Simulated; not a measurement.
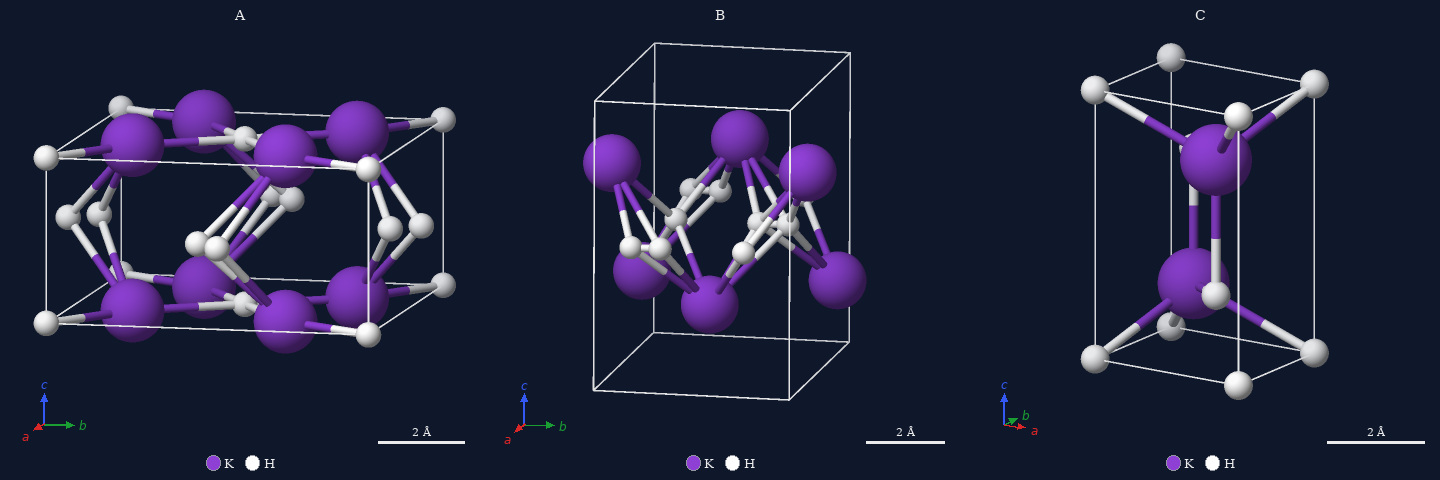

Three structures of K2H3, each relaxed to rest (conventional cells in solid outline, small ones repeated, each panel with its own scale). Method: DFT PBE, scalar-relativistic, plane waves, PAW, without spin polarisation.

Name the structure in each panel.

Answer. A: 10 atoms a cell on a primitive tetragonal lattice, P4/mbm; B: 10 atoms a cell on a base-centred monoclinic lattice, C2; C: 5 atoms a cell on a primitive hexagonal lattice, P-3m1.

Rank them by energy, lowest first.

Answer. B, then A (+161 meV/atom) and C (+268 meV/atom), energies at zero smearing.

Collect the results in a table.

Answer.
| panel | structure | E − E(lowest) (meV/atom) | volume (Å³/atom) | gap (eV) |
| --- | --- | --- | --- | --- |
| B | C2 | 0 | 28.0 | metal |
| A | P4/mbm | 161 | 23.6 | metal |
| C | P-3m1 | 268 | 21.1 | metal |

Some of these may be structure types tried for this composition rather than known phases, and the most stable form need not be among them. Gaps are taken on the k-mesh, the band path or extra points of each run.

Cost: 3 timed runs behind this (PBE cell relaxation; inputs of 5 to 10 atoms) took 44 s to 5.7 min of wall time each, on one thread of Intel Xeon at 2.6 GHz (Ice Lake). The hosts were shared, so the times are rough. The program was a development build.
